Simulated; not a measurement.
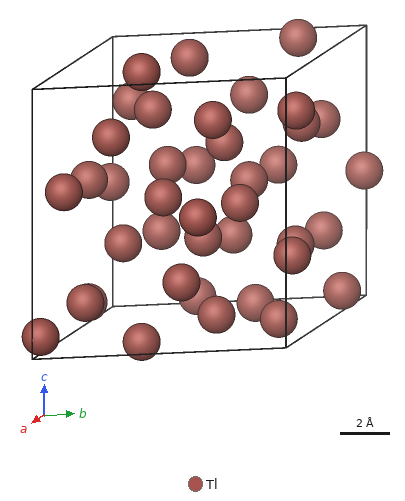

Starting frame of a dynamics run of a 36-atom cell of Tl. It starts from the last geometry of an earlier run, with fresh velocities. The picture is a spheres-only view of the simulation cell, seen slightly off an axis.

Method: DFT PBE, scalar-relativistic, plane waves, PAW.

Input file:
```yaml
crystal:
  lattice:
    - [10.715068, 0.0, 0.0]
    - [-5.357534, 9.279521, 0.0]
    - [0.0, 0.0, 11.422262]
  atoms:
    - { symbol: Tl, position: [-0.06415368, 0.0125897, 0.07005226] }
    - { symbol: Tl, position: [0.17040797, 0.24598744, 0.30318708] }
    - { symbol: Tl, position: [0.03506797, 0.00264018, 0.46823845] }
    - { symbol: Tl, position: [0.0793598, 0.09926997, 0.77256651] }
    - { symbol: Tl, position: [0.05217893, 0.34970072, 0.03390257] }
    - { symbol: Tl, position: [0.16320057, 0.52715958, 0.2762359] }
    - { symbol: Tl, position: [0.02803644, 0.33853412, 0.51556379] }
    - { symbol: Tl, position: [0.06838605, 0.55924324, 0.77440851] }
    - { symbol: Tl, position: [0.01683069, 0.73619067, -0.03233301] }
    - { symbol: Tl, position: [0.04760366, 0.84680261, 0.25542682] }
    - { symbol: Tl, position: [0.00368906, 0.65371249, 0.49847609] }
    - { symbol: Tl, position: [0.07121569, 0.84542737, 0.67273209] }
    - { symbol: Tl, position: [0.31097435, 0.00292529, 0.07676337] }
    - { symbol: Tl, position: [0.46552754, 0.18883211, 0.31743061] }
    - { symbol: Tl, position: [0.31723826, 0.00686446, 0.53106092] }
    - { symbol: Tl, position: [0.46217943, 0.30435894, 0.80705818] }
    - { symbol: Tl, position: [0.33682444, 0.40994332, -0.02968227] }
    - { symbol: Tl, position: [0.48973516, 0.51168151, 0.32984841] }
    - { symbol: Tl, position: [0.30128589, 0.31214297, 0.57062385] }
    - { symbol: Tl, position: [0.47759097, 0.59119099, 0.67713265] }
    - { symbol: Tl, position: [0.20299045, 0.62720615, 0.02654466] }
    - { symbol: Tl, position: [0.45492519, 0.86489983, 0.28256252] }
    - { symbol: Tl, position: [0.30663153, 0.63498473, 0.50128607] }
    - { symbol: Tl, position: [0.43439895, 0.88197956, 0.72828997] }
    - { symbol: Tl, position: [0.54389367, -0.1730294, 0.02547265] }
    - { symbol: Tl, position: [0.7058854, 0.11581139, 0.1467404] }
    - { symbol: Tl, position: [0.72678445, 0.03775087, 0.56403864] }
    - { symbol: Tl, position: [0.69000923, 0.21169892, 0.7522646] }
    - { symbol: Tl, position: [0.76257264, 0.35563131, 0.00318379] }
    - { symbol: Tl, position: [0.84421643, 0.53841841, 0.23176784] }
    - { symbol: Tl, position: [0.66233452, 0.40899495, 0.51667227] }
    - { symbol: Tl, position: [0.73912847, 0.62907267, 0.80930215] }
    - { symbol: Tl, position: [0.63319015, 0.60958806, 0.06778525] }
    - { symbol: Tl, position: [0.79721101, 0.96064507, 0.30457577] }
    - { symbol: Tl, position: [0.69879796, 0.72317683, 0.49014401] }
    - { symbol: Tl, position: [0.76057972, 0.96456922, 0.83388731] }
basis:
  ecutwfc: 420.0
kpoints:
  mp_grid: { grid: [1, 1, 1] }
hamiltonian:
  xc: pbe
scf:
  occupations: { method: fermi_dirac, width: 0.11 }
  lower_state_search: "off"
md:
  timestep: 3
  n_steps: 400
  ensemble: nvt_langevin
  temperature: 1040.0
  initial_velocities: maxwell_boltzmann
  seed: 484793
  friction: 0.02
  temperature_schedule:
    - { n_steps: 300, end_temperature: 300.0 }
    - { n_steps: 100, end_temperature: 300.0 }
```

Command:
```bash
dft run input.yaml --threads 4 --pin off --max-ram 10240MiB --backend cpu --events-out ev --progress --plain --runs-dir out
```

**What does the trajectory do?**

Under the programmed temperature the kinetic temperature goes from 1023 K (first eighth) to 337 K (last eighth), with a peak of 1228 K. The potential energy in the second half lies on average 136 meV per atom below the first frame. The first frame is far from relaxed (forces up to 3.7 eV/Å), so much of the motion is the structure settling. Root-mean-square distances from the starting positions over the second half, with the common drift of all atoms taken out: Tl 0.62 Å. Against the typical shortest distance between atoms in the first frame, about 2.9 Å these are large excursions, but over 1.20 ps one can't yet tell strong vibration from the start of diffusion.

Along the run (each row but the first and the last is the mean over the interval that it begins):

| time (fs) | potential energy (meV/atom) | T (K) |
| --- | --- | --- |
| 0.0 | 0.0 | 1011 |
| 198.0 | -54.1 | 828 |
| 396.0 | -93.6 | 720 |
| 594.0 | -110.6 | 537 |
| 792.0 | -140.4 | 378 |
| 990.0 | -154.4 | 320 |
| 1188.0 | -158.0 | 355 |

The paths of the atoms:

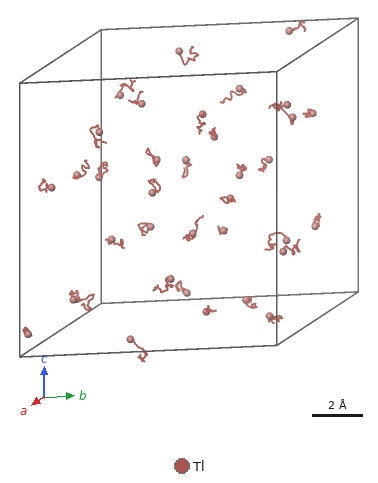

Limits of the set-up: the k-point mesh may be coarse for a cell with partly filled bands.

Time and hardware: the PBE dynamics run behind this (36 atoms in its input) took 17 min on 4 threads of Intel Xeon 6975P-C (Granite Rapids). The host was shared, and the program was a development build.
